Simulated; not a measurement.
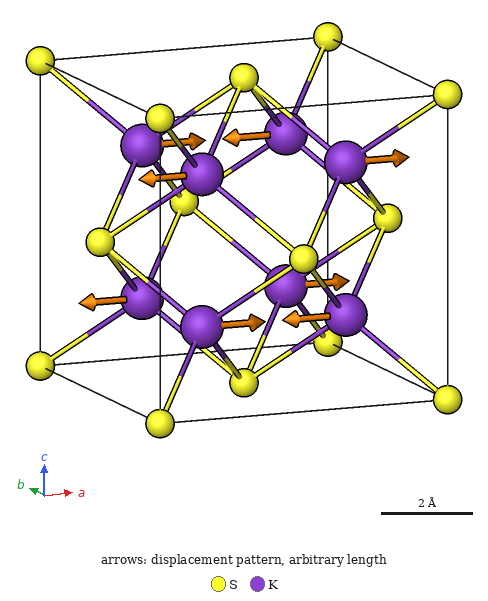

One vibrational mode of crystalline K$_{2}$S (a generated structure) at a fixed volume at the zone centre. Displacements are drawn as orange arrows; their common scale and sign are arbitrary. Style: ball-and-stick. Shown: the conventional cell (4 times the calculation's cell), slightly off an axis. Lengths and directions refer to the drawn axes.

Computed with an electronic-structure code, DFT LDA, scalar-relativistic, plane waves, PAW. (plane-wave cutoff 420 eV; k-point mesh 8 × 8 × 8; occupations fixed; no spin polarisation)

Frequencies are those without the non-analytic (LO–TO) term.

Q: Give the symmetry, activity and frequency of this mode.

A: This is the T₂g mode (triply degenerate; one member of the set is drawn) at 4.78 THz, the lowest optical level, Raman-active by symmetry. The S atoms stay at rest; atoms of one kind move against one another, with no net shift of their sublattice.

The LDA phonon run behind this needed 1.9 min of wall time on one thread (processor not recorded). Launch command: `dft run input.yaml --threads 1 --pin off --max-ram 1228MiB --backend cpu --events-out ev --progress --plain --runs-dir out`. The program was a development build.
